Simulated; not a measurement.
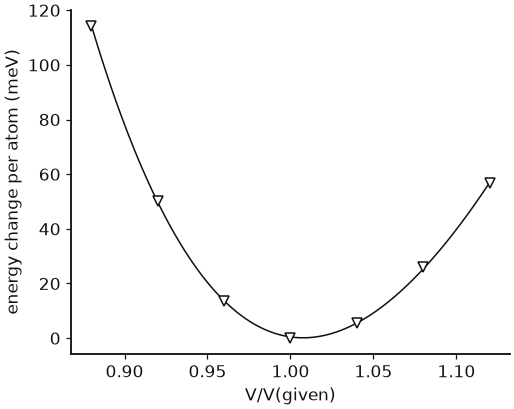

The figure shows the energy change per atom against V/V(given).

Computed with an electronic-structure code: plane-wave DFT, scalar-relativistic PAW made under PBE with cores redone for the functional, no dispersion; the given relaxed cell is scaled uniformly, energy at zero smearing counts from the unscaled cell, pressure at the given Fermi-Dirac smearing is positive in compression. Level: PBEsol, no spin polarisation.

For which of these solids was it computed?
A. W, P6_3/mmc (No. 194), 16.0 Å³/atom
B. Rb, P6/mmm (No. 191), 87.0 Å³/atom
C. P, Pm-3m (No. 221), 14.1 Å³/atom

Answer. C, P: energy change per atom from 0 meV to 114 meV, V0 14.22 Å³/atom, B0 125 GPa. The others give: W, energy change per atom from 0 meV to 264 meV, V0 16.01 Å³/atom, B0 300 GPa; Rb, energy change per atom from 0.00 meV to 13.65 meV, V0 86.95 Å³/atom, B0 2.88 GPa.

Time and hardware: 21 timed runs behind this (PBEsol equation of state) needed 0.55 to 4.6 s of wall time each (median 2.1 s), on 2 threads of various AMD EPYC and Intel Xeon processors. The hosts were shared, and the program was a development build.
